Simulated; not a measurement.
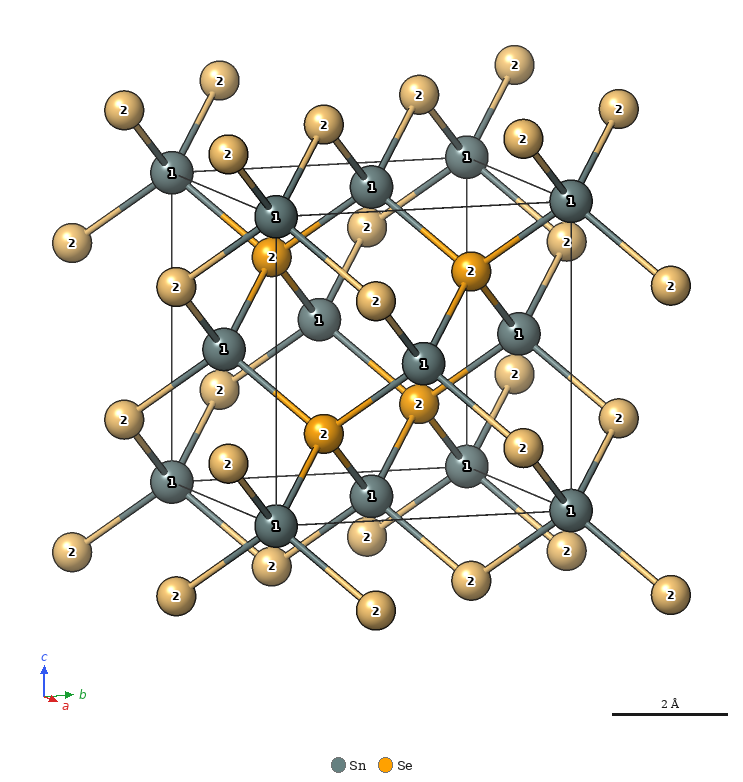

The input geometry (ball-and-stick view of the cell 4 times as large as that of the calculation, set on its symmetry axes, seen slightly off an axis; neighbours outside the cell are drawn fainter; atoms are numbered from 1 in the order of the input). An atom can appear more than once, as a periodic image.

## Geometry relaxation of SnSe (part 1 of 2)

- system: SnSe (F-43m, 2 atoms in the cell)
- method: DFT, PBE, PAW with the program's default frozen-core files, scalar-relativistic, no spin polarisation

The structure was built on a prototype by a generator; it need not be a known phase. Its volume is 0.73 times that of the source entry. It belongs to a series of runs on one base structure; here: zincblende relaxed under pressure, PAW files. Figures and captions count atoms from 1; the log counts them from 0 in places.

## The program's output
```
Engine: dft, aarch64-unknown-linux-gnu
Pseudopotentials: kind: paw
Pseudopotential: Sn, paw, valence charge 14, recommended cutoff 420 eV (normal), Sn.paw
Pseudopotential: Se, paw, valence charge 16, recommended cutoff 420 eV (normal), Se.paw
Functional definition: PBE
  parameter kappa = 0.804
  parameter beta = 0.06672455060314922
  exchange = pbe_x(kappa = kappa, mu = beta*pi^2/3)
  correlation = pbe_c(beta = beta)
Crystal: 2 atoms, lattice volume = 40.912 Å³
Basis set: ecut = 420 eV, 821 PW (Γ), exchange–correlation on 54×54×54 points (8 copies of the dense FFT grid, shifted against one another)
Bands: 19, of which v1, the nominal top of the filled ones, is band 15 counted from 1 (14 counted from 0)
Symmetry: 24 space group operations
Space group: F-43m (ITA 216), of the structure as read, at distance tolerance 3.4e-5 Å
k-points: 72 of 1728 (time reversal used)
Non-local potential: Sn, projectors of the file, l = 0: 2, l = 1: 2, l = 2: 2, l = 3: 2
Non-local potential: Se, projectors of the file, l = 0: 2, l = 1: 2, l = 2: 3, l = 3: 1
PAW form: soft (Blöchl's): semilocal exchange-correlation on the pseudo side does not see the compensation charge
PAW one-centre angular grid: Sn, 590 points (default); XC on 64 Gauss nodes
PAW one-centre angular grid: Se, 590 points (default); XC on 64 Gauss nodes
Initial density: superposition of atomic densities (neutral atoms: chi_scale 0, normalization atom), corrected by the library's trained network
Initial wavefunctions: pseudopotential atomic-orbital guess
Functional: x = pbe(κ = 0.804, μ = 0.2195149727645171), c = pbe(β = 0.06672455060314922)
SCF iter   1: F=—  HF=-11489.434112 eV  |F-HF|=—  |Δ(HF+E_count)|=         —  Δρ=3.95e-3  dr2=8.68e-3  ethr=1.77e-3  ⟨swp⟩=5.7  Hψ=7043  notcnv=0
preconditioner: auto → Kerker (q_TF=auto, 2.591 Å⁻¹)  [metal: Δε(μ)=0.120 eV  Ē_g=19.167 eV  σ=0.100 eV  W_gap=0.28  n_scr=14 (ndim 8)  ℏωp=26.0 eV  f_vac=0.001  D(μ)=0.70/eV (n_scr^D=0)]
SCF iter   2: F=—  HF=-11489.432504 eV  |F-HF|=—  |Δ(HF+E_count)|=   1.61e-3  Δρ=2.65e-3  dr2=3.54e-3  ethr=2.89e-5  ⟨swp⟩=1.7  Hψ=2223  notcnv=0
SCF iter   3: F=—  HF=-11489.432585 eV  |F-HF|=—  |Δ(HF+E_count)|=   8.11e-5  Δρ=9.27e-4  dr2=4.33e-4  ethr=1.18e-5  ⟨swp⟩=2.0  Hψ=1614  notcnv=0
SCF iter   4: F=—  HF=-11489.432612 eV  |F-HF|=—  |Δ(HF+E_count)|=   2.66e-5  Δρ=3.89e-4  dr2=6.37e-5  ethr=1.44e-6  ⟨swp⟩=3.0  Hψ=2514  notcnv=0
SCF iter   5: F=—  HF=-11489.432635 eV  |F-HF|=—  |Δ(HF+E_count)|=   2.32e-5  Δρ=1.17e-4  dr2=1.00e-5  ethr=2.12e-7  ⟨swp⟩=2.9  Hψ=2501  notcnv=0
SCF iter   6: F=—  HF=-11489.432634 eV  |F-HF|=—  |Δ(HF+E_count)|=   1.27e-6  Δρ=7.83e-5  dr2=2.42e-6  ethr=3.34e-8  ⟨swp⟩=2.0  Hψ=2456  notcnv=0
SCF iter   7: F=-11489.432633 eV  HF=-11489.432633 eV  |F-HF|=5.79e-8  |Δ(HF+E_count)|=   8.94e-7  Δρ=1.08e-5  dr2=7.26e-8  ethr=3.33e-10  ⟨swp⟩=5.0  Hψ=7620  notcnv=0
SCF 1 converged in 7 iterations: F = -11489.432633 eV  dr2 = 7.26e-8
  greatest PAW one-centre occupation: 1.000 electrons in one spin orbital (limit 2), on the Se atom at site 1 (counted from 0), in its partial waves of l = 2
relax step   1: F+E_penalty+E_count = -11489.43263276 eV  Δ(F+E_penalty+E_count) = +0.000e0 eV  max|allowed force component| = 6.846e-16 eV/Å  Δτ_max = 0.0000 Å  P = +63.868 GPa  Ω = 40.912 Å³  (7 SCF iters, dr2 threshold 1.00e-7 eV, accepted)
Crystal: 2 atoms, lattice volume = 47.192 Å³
Basis set: ecut = 420 eV, 941 PW (Γ), exchange–correlation on 54×54×54 points (8 copies of the dense FFT grid, shifted against one another)
Initial density: handed on by an earlier stage of this run
Initial wavefunctions: those handed on with the density
iter 1 solved again at ethr=2.89e-5 eV; its pass at ethr=3.10e-3 eV (dr2=8.67e-3 eV) is discarded
SCF iter   1: F=—  HF=-11491.352134 eV  |F-HF|=—  |Δ(HF+E_count)|=         —  Δρ=5.23e-3  dr2=8.44e-3  ethr=2.89e-5  ⟨swp⟩=1.1  Hψ=9567  notcnv=0
preconditioner: auto → Kerker (q_TF=auto, 2.530 Å⁻¹)  [metal: Δε(μ)=0.068 eV  Ē_g=18.415 eV  σ=0.100 eV  W_gap=0.17  n_scr=14 (ndim 8)  ℏωp=24.2 eV  f_vac=0.007  D(μ)=0.59/eV (n_scr^D=0)]
SCF iter   2: F=—  HF=-11491.352320 eV  |F-HF|=—  |Δ(HF+E_count)|=   1.87e-4  Δρ=3.29e-3  dr2=3.81e-3  ethr=2.81e-5  ⟨swp⟩=1.0  Hψ=1368  notcnv=0
SCF iter   3: F=—  HF=-11491.352350 eV  |F-HF|=—  |Δ(HF+E_count)|=   3.01e-5  Δρ=5.38e-4  dr2=2.23e-4  ethr=1.27e-5  ⟨swp⟩=2.0  Hψ=2535  notcnv=0
SCF iter   4: F=—  HF=-11491.352186 eV  |F-HF|=—  |Δ(HF+E_count)|=   1.64e-4  Δρ=3.80e-4  dr2=1.25e-4  ethr=7.43e-7  ⟨swp⟩=2.0  Hψ=2427  notcnv=0
SCF iter   5: F=—  HF=-11491.352223 eV  |F-HF|=—  |Δ(HF+E_count)|=   3.63e-5  Δρ=1.12e-4  dr2=9.26e-6  ethr=4.16e-7  ⟨swp⟩=2.0  Hψ=2396  notcnv=0
SCF iter   6: F=—  HF=-11491.352224 eV  |F-HF|=—  |Δ(HF+E_count)|=   1.34e-6  Δρ=3.27e-5  dr2=4.54e-7  ethr=3.09e-8  ⟨swp⟩=2.0  Hψ=2459  notcnv=0
SCF iter   7: F=-11491.352225 eV  HF=-11491.352225 eV  |F-HF|=2.06e-9  |Δ(HF+E_count)|=   6.80e-7  Δρ=7.27e-6  dr2=3.12e-8  ethr=6.67e-10  ⟨swp⟩=6.7  Hψ=6655  notcnv=0
SCF 2 converged in 7 iterations: F = -11491.352225 eV  dr2 = 3.12e-8
relax step   2: F+E_penalty+E_count = -11491.35222466 eV  Δ(F+E_penalty+E_count) = -1.920e0 eV  max|allowed force component| = 1.156e-16 eV/Å  Δτ_max = 0.0000 Å  P = +36.922 GPa  Ω = 47.192 Å³  energy of the carried Pulay correction = -3.360e-3 eV  (7 SCF iters, dr2 threshold 2.00e-7 eV, accepted)
Crystal: 2 atoms, lattice volume = 45.363 Å³
Basis set: ecut = 420 eV, 893 PW (Γ), exchange–correlation on 54×54×54 points (8 copies of the dense FFT grid, shifted against one another)
iter 1 solved again at ethr=2.39e-6 eV; its pass at ethr=3.10e-3 eV (dr2=7.16e-4 eV) is discarded
SCF iter   1: F=—  HF=-11490.897085 eV  |F-HF|=—  |Δ(HF+E_count)|=         —  Δρ=1.37e-3  dr2=6.81e-4  ethr=2.39e-6  ⟨swp⟩=1.8  Hψ=9298  notcnv=0
preconditioner: auto → Kerker (q_TF=auto, 2.547 Å⁻¹)  [metal: Δε(μ)=0.173 eV  Ē_g=18.610 eV  σ=0.100 eV  W_gap=0.40  n_scr=14 (ndim 8)  ℏωp=24.7 eV  f_vac=0.003  D(μ)=0.54/eV (n_scr^D=0)]
SCF iter   2: F=—  HF=-11490.897065 eV  |F-HF|=—  |Δ(HF+E_count)|=   2.04e-5  Δρ=8.60e-4  dr2=3.02e-4  ethr=2.27e-6  ⟨swp⟩=1.0  Hψ=1368  notcnv=0
SCF iter   3: F=—  HF=-11490.897033 eV  |F-HF|=—  |Δ(HF+E_count)|=   3.15e-5  Δρ=1.42e-4  dr2=1.24e-5  ethr=1.01e-6  ⟨swp⟩=2.0  Hψ=1732  notcnv=0
SCF iter   4: F=—  HF=-11490.897031 eV  |F-HF|=—  |Δ(HF+E_count)|=   2.32e-6  Δρ=8.08e-5  dr2=5.49e-6  ethr=4.13e-8  ⟨swp⟩=2.0  Hψ=2433  notcnv=0
SCF iter   5: F=—  HF=-11490.897032 eV  |F-HF|=—  |Δ(HF+E_count)|=   8.06e-7  Δρ=3.53e-5  dr2=1.20e-6  ethr=1.83e-8  ⟨swp⟩=1.3  Hψ=1387  notcnv=0
SCF iter   6: F=-11490.897032 eV  HF=-11490.897032 eV  |F-HF|=1.22e-8  |Δ(HF+E_count)|=   2.60e-7  Δρ=7.68e-6  dr2=4.17e-8  ethr=6.67e-10  ⟨swp⟩=3.9  Hψ=5579  notcnv=0
SCF 3 converged in 6 iterations: F = -11490.897032 eV  dr2 = 4.17e-8
relax step   3: F+E_penalty+E_count = -11490.89703211 eV  Δ(F+E_penalty+E_count) = +4.552e-1 eV  max|allowed force component| = 2.290e-16 eV/Å  Δτ_max = 0.0000 Å  P = +43.188 GPa  Ω = 45.363 Å³  energy of the carried Pulay correction = -2.432e-3 eV  (6 SCF iters, dr2 threshold 2.00e-7 eV, accepted)
Crystal: 2 atoms, lattice volume = 45.137 Å³
iter 1 solved again at ethr=4.78e-8 eV; its pass at ethr=3.10e-3 eV (dr2=1.43e-5 eV) is discarded
SCF iter   1: F=—  HF=-11490.835476 eV  |F-HF|=—  |Δ(HF+E_count)|=         —  Δρ=1.76e-4  dr2=1.05e-5  ethr=4.78e-8  ⟨swp⟩=3.0  Hψ=8895  notcnv=0
preconditioner: auto → Kerker (q_TF=auto, 2.549 Å⁻¹)  [metal: Δε(μ)=0.173 eV  Ē_g=18.631 eV  σ=0.100 eV  W_gap=0.40  n_scr=14 (ndim 8)  ℏωp=24.7 eV  f_vac=0.003  D(μ)=0.54/eV (n_scr^D=0)]
SCF iter   2: F=—  HF=-11490.835475 eV  |F-HF|=—  |Δ(HF+E_count)|=   1.66e-6  Δρ=1.10e-4  dr2=4.73e-6  ethr=3.50e-8  ⟨swp⟩=1.0  Hψ=1368  notcnv=0
SCF iter   3: F=—  HF=-11490.835474 eV  |F-HF|=—  |Δ(HF+E_count)|=   3.80e-7  Δρ=1.86e-5  dr2=2.59e-7  ethr=1.58e-8  ⟨swp⟩=2.0  Hψ=1727  notcnv=0
SCF iter   4: F=-11490.835474 eV  HF=-11490.835474 eV  |F-HF|=2.46e-8  |Δ(HF+E_count)|=   5.68e-8  Δρ=1.28e-5  dr2=1.38e-7  ethr=6.67e-10  ⟨swp⟩=6.1  Hψ=6400  notcnv=0
SCF 4 converged in 4 iterations: F = -11490.835474 eV  dr2 = 1.38e-7
relax step   4: F+E_penalty+E_count = -11490.83547427 eV  Δ(F+E_penalty+E_count) = +6.156e-2 eV  max|allowed force component| = 1.550e-16 eV/Å  Δτ_max = 0.0000 Å  P = +44.042 GPa  Ω = 45.137 Å³  energy of the carried Pulay correction = -2.314e-3 eV  (4 SCF iters, dr2 threshold 2.00e-7 eV, accepted)
Crystal: 2 atoms, lattice volume = 45.148 Å³
iter 1 solved again at ethr=3.75e-10 eV; its pass at ethr=3.10e-3 eV (dr2=1.12e-7 eV) is discarded
SCF iter   1: F=—  HF=-11490.838475 eV  |F-HF|=—  |Δ(HF+E_count)|=         —  Δρ=1.49e-5  dr2=1.11e-7  ethr=3.75e-10  ⟨swp⟩=3.4  Hψ=8834  notcnv=0
preconditioner: auto → Kerker (q_TF=auto, 2.549 Å⁻¹)  [metal: Δε(μ)=0.173 eV  Ē_g=18.630 eV  σ=0.100 eV  W_gap=0.40  n_scr=14 (ndim 8)  ℏωp=24.7 eV  f_vac=0.003  D(μ)=0.54/eV (n_scr^D=0)]
SCF iter   2: F=—  HF=-11490.838474 eV  |F-HF|=—  |Δ(HF+E_count)|=   1.50e-6  Δρ=1.05e-5  dr2=6.67e-8  ethr=3.72e-10  ⟨swp⟩=1.0  Hψ=1368  notcnv=0
SCF iter   3: F=—  HF=-11490.838474 eV  |F-HF|=—  |Δ(HF+E_count)|=   2.14e-8  Δρ=3.52e-6  dr2=1.14e-8  ethr=2.22e-10  ⟨swp⟩=2.6  Hψ=2388  notcnv=0
SCF iter   4: F=-11490.838474 eV  HF=-11490.838474 eV  |F-HF|=9.13e-10  |Δ(HF+E_count)|=  1.86e-10  Δρ=2.08e-6  dr2=2.92e-9  ethr=1.49e-11  ⟨swp⟩=4.6  Hψ=4978  notcnv=0
SCF 5 converged in 4 iterations: F = -11490.838474 eV  dr2 = 2.92e-9
relax step   5: F+E_penalty+E_count = -11490.83847368 eV  Δ(F+E_penalty+E_count) = -2.999e-3 eV  max|allowed force component| = 1.318e-16 eV/Å  Δτ_max = 0.0000 Å  P = +44.001 GPa  Ω = 45.148 Å³  energy of the carried Pulay correction = -2.320e-3 eV  (4 SCF iters, dr2 threshold 4.48e-9 eV, accepted)
Initial wavefunctions: pseudopotential atomic-orbital guess (no wavefunctions were taken with the density)
iter 1 solved again at ethr=5.55e-7 eV; its pass at ethr=3.10e-3 eV (dr2=1.67e-4 eV) is discarded
SCF iter   1: F=—  HF=-11490.836730 eV  |F-HF|=—  |Δ(HF+E_count)|=         —  Δρ=9.79e-4  dr2=1.13e-5  ethr=5.55e-7  ⟨swp⟩=2.7  Hψ=10012  notcnv=0
SCF iter   2: F=—  HF=-11490.839693 eV  |F-HF|=—  |Δ(HF+E_count)|=   2.96e-3  Δρ=4.97e-4  dr2=2.58e-6  ethr=3.76e-8  ⟨swp⟩=2.0  Hψ=1680  notcnv=0
SCF iter   3: F=—  HF=-11490.840692 eV  |F-HF|=—  |Δ(HF+E_count)|=   9.98e-4  Δρ=3.25e-5  dr2=3.17e-8  ethr=8.59e-9  ⟨swp⟩=2.0  Hψ=1658  notcnv=0
SCF iter   4: F=—  HF=-11490.840696 eV  |F-HF|=—  |Δ(HF+E_count)|=   3.95e-6  Δρ=2.59e-6  dr2=4.36e-9  ethr=1.06e-10  ⟨swp⟩=2.0  Hψ=2450  notcnv=0
SCF iter   5: F=—  HF=-11490.840696 eV  |F-HF|=—  |Δ(HF+E_count)|=   1.87e-9  Δρ=1.71e-6  dr2=1.70e-9  ethr=1.45e-11  ⟨swp⟩=2.0  Hψ=2406  notcnv=0
SCF iter   6: F=—  HF=-11490.840696 eV  |F-HF|=—  |Δ(HF+E_count)|=   2.40e-9  Δρ=6.49e-7  dr2=3.78e-10  ethr=5.66e-12  ⟨swp⟩=2.8  Hψ=2400  notcnv=0
SCF iter   7: F=—  HF=-11490.840696 eV  |F-HF|=—  |Δ(HF+E_count)|=  8.19e-11  Δρ=2.97e-7  dr2=8.21e-11  ethr=1.26e-12  ⟨swp⟩=3.0  Hψ=2459  notcnv=0
SCF iter   8: F=-11490.840696 eV  HF=-11490.840696 eV  |F-HF|=3.64e-12  |Δ(HF+E_count)|=  1.82e-11  Δρ=7.42e-8  dr2=3.73e-12  ethr=1.00e-12  ⟨swp⟩=5.2  Hψ=6213  notcnv=0
SCF 6 converged in 8 iterations: F = -11490.840696 eV  dr2 = 3.73e-12
relax step   6: F+E_penalty+E_count = -11490.84069562 eV  Δ(F+E_penalty+E_count) = -2.222e-3 eV  max|allowed force component| = 1.943e-16 eV/Å  Δτ_max = 0.0000 Å  P = +43.991 GPa  Ω = 45.148 Å³  stress off target by 8.92e-3 GPa  SCF on the basis re-selected at this cell (its energy is not comparable with the rows above)  (8 SCF iters)
```

Run time: the run behind this (2 atoms in its input) needed 37 s of wall time on one thread of Arm Neoverse V2, with a peak memory of 0.39 GiB. Command: `dft run input.yaml --threads 1 --pin off --max-ram 3584MiB --backend cpu --events-out ev --progress --plain --runs-dir out`. The host was shared, and the program was a development build.
